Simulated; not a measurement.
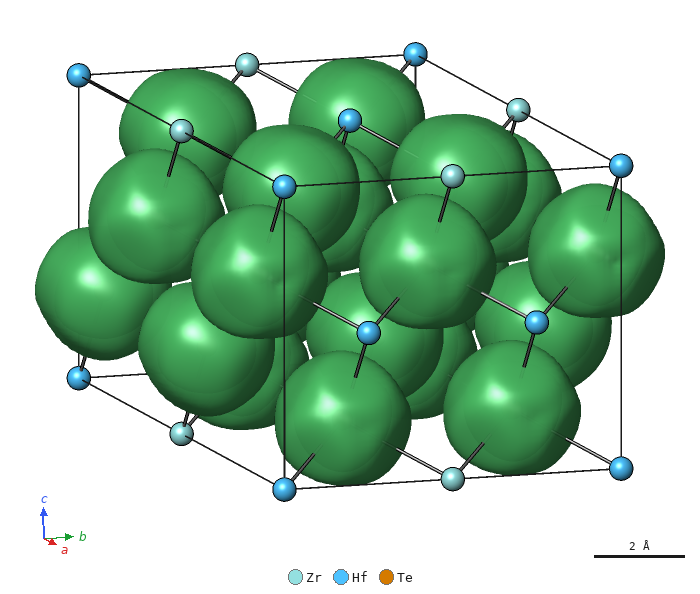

The picture shows: Hf$_{3}$ZrTe$_{8}$. Isosurface of the ELF at 0.6 (green), seen slightly off an axis. Only the valence region is drawn (cores and ρ < 0.01 e/Å³ removed). Sticks mark near contacts.

Space group C2/m; a structure generated by program, which may or may not match a known phase.

Computed with DFT r2SCAN, scalar-relativistic, plane waves, PAW.

The calculation's input:

```
crystal:
  lattice:
    - [7.1590171, -3.9768899, 0.0]
    - [7.1590171, 3.9768899, 0.0]
    - [-0.0040156, 0.0, 6.8903381]
  atoms:
    - { symbol: Zr, position: [0.5, 0.5, 0.0] }
    - { symbol: Hf, position: [0.0, 0.0, 0.0] }
    - { symbol: Hf, position: [0.749527, 0.250473, 0.5] }
    - { symbol: Hf, position: [0.250473, 0.749527, 0.5] }
    - { symbol: Te, position: [0.123642, 0.123642, 0.333185] }
    - { symbol: Te, position: [0.624414, 0.624414, 0.335518] }
    - { symbol: Te, position: [0.875856, 0.372761, 0.832254] }
    - { symbol: Te, position: [0.372761, 0.875856, 0.832254] }
    - { symbol: Te, position: [0.124144, 0.627239, 0.167746] }
    - { symbol: Te, position: [0.627239, 0.124144, 0.167746] }
    - { symbol: Te, position: [0.876358, 0.876358, 0.666815] }
    - { symbol: Te, position: [0.375586, 0.375586, 0.664482] }
basis:
  ecutwfc: 500
kpoints:
  mp_grid: { grid: [6, 6, 6] }
  band_path:
    path:
      - [[0.0, 0.0, 0.0], [-0.32714726, 0.32714726, 0.0]]
      - [[-0.67285274, -0.32714726, 0.0], [-0.5, -0.5, 0.0], [0.0, 0.0, 0.0], [-0.5, -0.5, 0.5], [-0.67294617, -0.32705383, 0.5]]
      - [[-0.32705383, 0.32705383, 0.5], [0.0, 0.0, 0.5], [0.0, 0.0, 0.0]]
      - [[-0.5, 0.0, 0.5], [0.0, 0.0, 0.0], [-0.5, 0.0, 0.0]]
    npoints: 10
hamiltonian:
  xc: r2scan
scf:
  occupations: { method: gaussian, width: 0.1 }
  n_extra_bands: 30
output:
  forces: true
  stress: true
  eigenvalues: true
  populations: true
  dos: { projected: true, de: 0.02, nscf_kmesh: { grid: [8, 8, 8] } }
  bader: false
  write_density: true
  write_potential: true
  elf: true
  volumetric_format: npy
```

Run with:

```sh
dft run input.yaml --threads 4 --pin off --max-ram 8192MiB --backend cpu --events-out ev --progress --plain --runs-dir out
```

Below, planes, directions and counts refer to the conventional cell (a = 14.32 Å, b = 7.95 Å, c = 6.89 Å, α = 90.00°, β = 90.03°, γ = 90.00°).

Where are the electrons localised?

The surface consists of 16 regions wrapped around Te (the valence shell of each), counted in one cell of 24 atoms. Any copies at cell faces, edges or corners count once. Profiles from the grid: Hf–Te (2.90 Å): the ELF peaks at about 0.70 in the valence shell of Te, 1.3 Å from its nucleus, and is about 0.60 at the midpoint. Zr–Te (2.92 Å): the ELF peaks at about 0.70 in the valence shell of Te, 1.3 Å from its nucleus, and is about 0.55 at the midpoint.

Time and hardware: the r2SCAN single point behind this (12 atoms in its input) took 6.6 min on 4 threads of Intel Xeon Platinum 8375C (Ice Lake), with a peak memory of 6.8 GiB. The host was shared, so the time is rough. The program was a development build.
